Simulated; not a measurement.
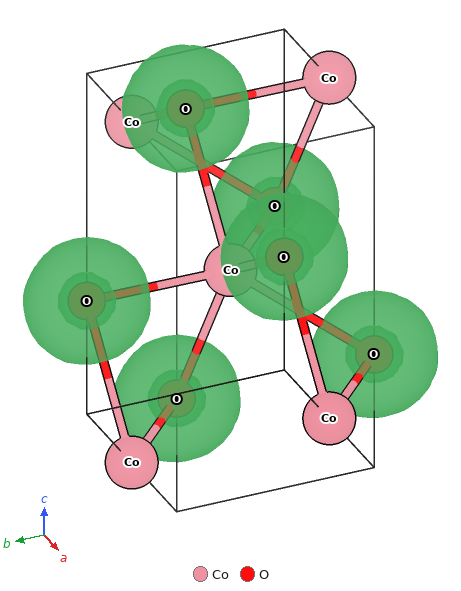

Figure 1: CoO. Isosurface of the electron localisation function at 0.7 (green), seen at an oblique angle. Only the valence region is drawn (cores and ρ < 0.01 e/Å³ removed). Sticks mark near contacts.

Space group Amm2; a generated structure, not necessarily the stable one; computed pressure about 8 GPa in this cell; spin-polarised.

These are results of an electronic-structure code, Kohn-Sham DFT of a periodic cell, PBE, built-in PAW, not measurements.

Core electrons are frozen (PAW), and the valence fields are smoothed inside the atomic spheres.

Input

```
crystal:
  lattice:
    - [2.715312, 0.0, 0.0]
    - [-1.3576608, 2.44951, 0.0]
    - [0.0, 0.0, 2.72172]
  atoms:
    - { symbol: Co, position: [0.0, 0.0, 0.5], spin: 2.0 }
    - { symbol: O, position: [0.66667, 0.33333, 0.0] }
hamiltonian:
  xc: pbe
  pseudopotentials: { kind: paw }
magnetization:
  spin_polarized: true
kpoints:
  mp_grid: { grid: [8, 8, 7] }
scf:
  occupations: { method: fermi_dirac, width: 0.05 }
output:
  forces: true
  stress: true
  eigenvalues: true
  write_density: true
  write_potential: true
  elf: true
  volumetric_format: npy
relax:
  f_tol: 0.01
  max_steps: 40
```

Run with:

```sh
dft run input.yaml --threads 2 --pin off --max-ram 5632MiB --backend cpu --events-out ev --progress --plain --runs-dir out
```

Below, planes, directions and counts refer to the conventional cell (a = 2.72 Å, b = 2.72 Å, c = 4.90 Å, α = 90.00°, β = 90.00°, γ = 90.00°).

The fields are those of the run's last geometry, not of the input's.

Question: Identify the bonds, lone pairs and shells in this picture.

Answer: The surface consists of two regions wrapped around O (the valence shell of each), counted in one cell of 4 atoms. Any copies at cell faces, edges or corners count once.

Values along some short contacts:
Co–O (2.09 Å): the ELF peaks at about 0.80 in the valence shell of O, 0.6 Å from its nucleus, and is about 0.15 at the midpoint; no localised pair shows between them.

Cost: the PBE relaxation behind this (2 atoms in its input) needed 14 s (wall time) on 2 threads of Arm Neoverse V2, with a peak memory of 0.34 GiB. The host was shared with other jobs. The program was a development build.
